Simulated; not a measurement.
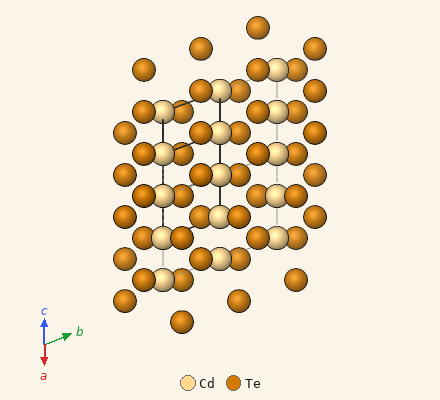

CdTe (P6_3/mmc, No. 194): coordinates from a relaxation with DFT PBEsol, scalar-relativistic, plane waves, PAW; the starting structure was generated, so it need not be a known form of this composition.

```cif
data_structure
_symmetry_space_group_name_H-M 'P 1'
_symmetry_Int_Tables_number 1
_cell_length_a 4.2363
_cell_length_b 4.2363
_cell_length_c 7.0294
_cell_angle_alpha 90.000
_cell_angle_beta 90.000
_cell_angle_gamma 120.000
_cell_volume 109.25
loop_
_atom_site_label
_atom_site_type_symbol
_atom_site_fract_x
_atom_site_fract_y
_atom_site_fract_z
_atom_site_occupancy
Cd1 Cd 0.00000 0.00000 0.00000 1
Te1 Te 0.33333 0.66667 0.25000 1
Cd2 Cd 0.00000 0.00000 0.50000 1
Te2 Te 0.66667 0.33333 0.75000 1
```

> What will a map of the projected electrostatic potential along [201] show? Computed as the sum of neutral-atom potentials (tabulated electron scattering factors, B = 0.5 Å²) projected along the beam and smoothed by 0.25 Å; brighter is more positive.

The columns repeat on a centred rectangular net of 2.70 × 7.34 Å (plane group c2mm). The brightest columns hold 2 Cd per repeat; in falling brightness follow 1 Te (about 55 %). Brightness is counted from the darkest point of the image. The closest visible columns (Cd and Te) are 1.22 Å apart in projection. Along the beam the structure repeats every 11.01 Å (by the cell; the image doesn't show it).

```json
{"column": "Cd", "atoms along the beam per repeat": "2 Cd", "peak brightness": "100 %"}
{"column": "Te", "atoms along the beam per repeat": "1 Te", "peak brightness": "55 %"}
```

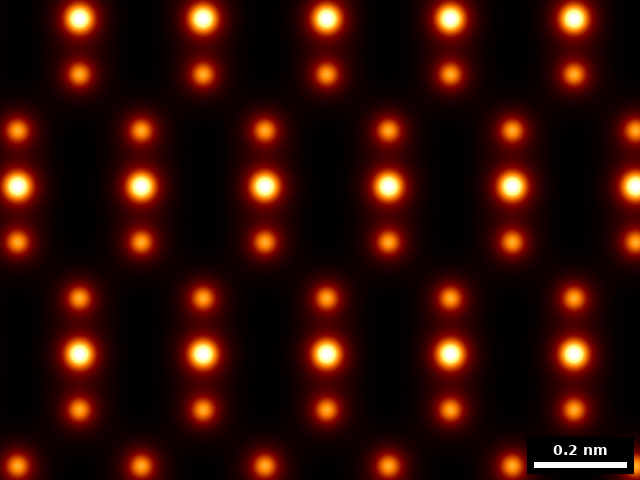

The simulated image.

> What mean inner potential do neutral atoms give for this crystal?

About 18 V (the sum of the forward scattering factors over the cell volume; bonding usually lowers the true value).

Cost: the PBEsol cell relaxation behind this (4 atoms in its input) took 60 s (wall time) on one thread of Intel Xeon Platinum 8488C (Sapphire Rapids), with a peak memory of 0.62 GiB. Command: `dft run input.yaml --threads 1 --pin off --max-ram 2560MiB --backend cpu --events-out ev --progress --plain --runs-dir out`. The host was shared with other jobs. The program was a development build.
